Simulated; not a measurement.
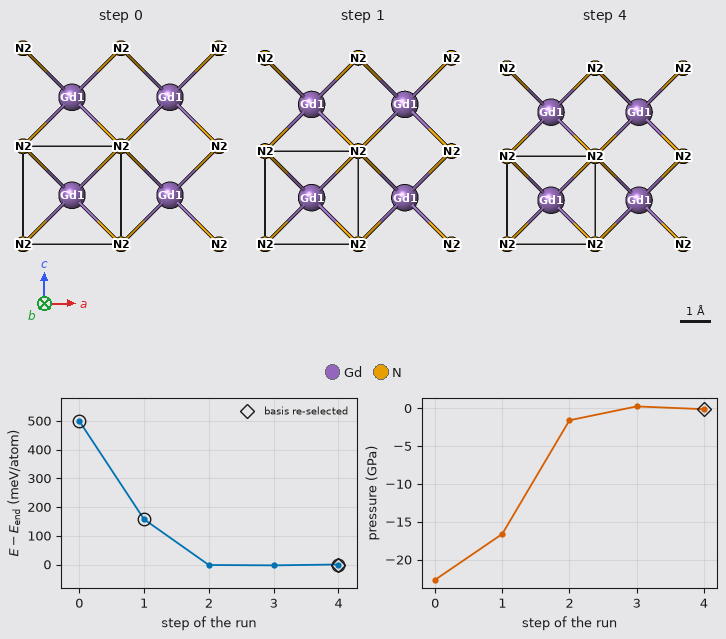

Frames of a relaxation of a crystal of GdN (a generated structure, set up in Pm-3m) (coarse preliminary run), marked on the history of the run. The picture is a ball-and-stick view of the cell of the calculation, repeated 2 × 1 × 2 with one cell outlined, seen along the b axis.

All numbers below come from DFT PBE, scalar-relativistic, plane waves, PAW.

Input
```yaml
crystal:
  lattice:
    - [3.37670343, 0.0, 0.0]
    - [0.0, 3.37670343, 0.0]
    - [0.0, 0.0, 3.37670343]
  atoms:
    - { symbol: Gd, position: [0.5, 0.5, 0.5], spin: 7.0 }
    - { symbol: "N", position: [0.0, 0.0, 0.0] }
basis:
  ecutwfc: 420
kpoints:
  mp_grid: { grid: [6, 6, 6] }
hamiltonian:
  xc: pbe
scf:
  occupations: { method: gaussian, width: 0.1 }
  lower_state_search: "off"
output:
  forces: true
  stress: true
  eigenvalues: true
  populations: true
magnetization:
  spin_polarized: true
relax:
  adjacent_minimum: "off"
  f_tol: 0.04
  max_steps: 70
  cell: { stress_tol: 0.4 }
```

Command:
```bash
dft run input.yaml --threads 1 --pin off --max-ram 2560MiB --backend cpu --events-out ev --progress --plain --runs-dir out
```

### What happens along the run?

The atoms keep their places relative to the cell (all moves are under 0.005 Å). The drawn cell changes as follows: a = b = c 3.377 → 3.034 Å (−10.1 %); the volume changes by −27.5 %. Near-neighbour distances that change, for instance: Gd1–Gd1 3.377 → 3.034 Å, Gd1–N2 2.924 → 2.627 Å. The space group stays Pm-3m (No. 221). Over 3 accepted moves (4 points after the start) the energy falls by 500 meV per atom. All forces vanish by symmetry, so only the cell relaxes. Pressure: −22.65 GPa at the start and −0.12 GPa at the end. The SCF was repeated once at an unchanged geometry on a basis and grid sized afresh for the cell, which shifted the energy by 3.0 meV per atom at most. The run took 34 s on 1 thread of AMD EPYC (Zen 3) (shared host), peak memory 0.34 GiB. Energy changes below include the shifts from bases selected anew. From step 0 to 1: volume −13.9 %, energy −342 meV per atom. From step 1 to 4: volume −15.7 %, energy −157 meV per atom.

| step | E − E(0), meV/atom | pressure, GPa | volume, Å³/atom | note |
| --- | --- | --- | --- | --- |
| 0 | 0.00 | -22.65 | 19.251 |  |
| 1 | -342.49 | -16.60 | 16.570 |  |
| 2 | -501.74 | -1.59 | 14.151 |  |
| 3 | -502.94 | 0.24 | 13.964 |  |
| 4 | -499.98 | -0.12 | 13.964 | same geometry, new basis |
